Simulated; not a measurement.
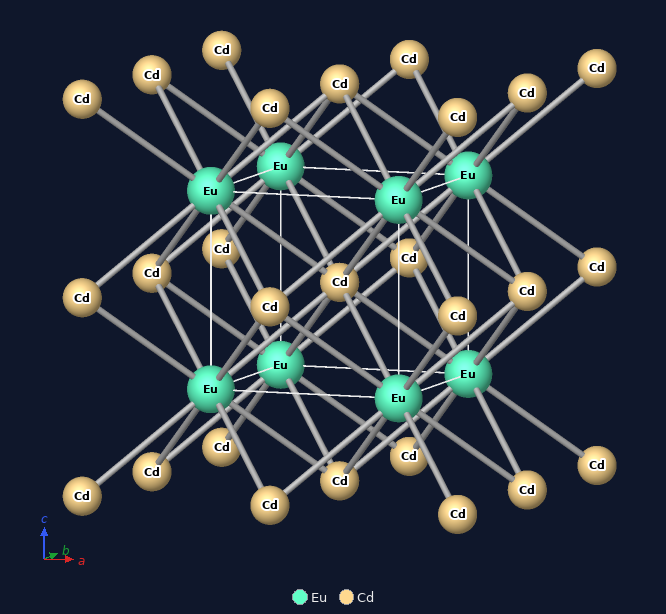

A ball-and-stick rendering, viewed slightly off an axis. The conventional unit cell is outlined; an atom on or near a face, edge or corner is repeated at each equivalent position. Atoms just outside the outline that bond to atoms inside are added.

EuCd, caesium chloride (CsCl, B2) type, space group Pm-3m (No. 221), a = 3.986 Å, b = 3.986 Å, c = 3.986 Å, α = 90.00°, β = 90.00°, γ = 90.00°. Starting structure: a structure type filled with these elements by a generator (whether the compound takes this form wasn't checked). Earlier steps of the study, as a rule a relaxation of our own, may have changed the cell and positions, so they can lie some per cent off the listed ones. It was run through an electronic-structure code as a DFT input.

This one geometry was computed with an electronic-structure code (DFT, plane waves, PAW) at four levels of theory: PBE+U (U_eff = 6.00 eV on Eu f), PBE+U (U_eff = 7.00 eV on Eu f), PBE+U (U_eff = 2.00 eV on Eu f) and PBE+U (U_eff = 3.00 eV on Eu f).

How does the band gap change with the level of theory?

All levels give a metal.

Collect the results in a table.

| level | cutoff (eV) | k-mesh of the run's cell | gap (eV) | pressure (GPa) | absolute moment (μB/atom) |
| --- | --- | --- | --- | --- | --- |
| PBE+U (U_eff = 6.00 eV on Eu f) | 420 | 8×8×4 | metal | 0.0 | 3.68 |
| PBE+U (U_eff = 7.00 eV on Eu f) | 420 | 8×8×4 | metal | 0.1 | 3.68 |
| PBE+U (U_eff = 2.00 eV on Eu f) | 420 | 8×8×4 | metal | -0.6 | 3.66 |
| PBE+U (U_eff = 3.00 eV on Eu f) | 420 | 8×8×4 | metal | -0.4 | 3.67 |

Gaps are taken on the k-mesh, the band path or extra points of each run.

Run times: 4 timed runs behind this (inputs of 4 atoms) took 21 s to 1.7 min of wall time each, on 2 threads of Arm Neoverse V2. Launch command: `dft run input.yaml --threads 2 --pin off --max-ram 2662MiB --backend cpu --events-out ev --progress --plain --runs-dir out`. The hosts were shared with other jobs. The program was a development build.
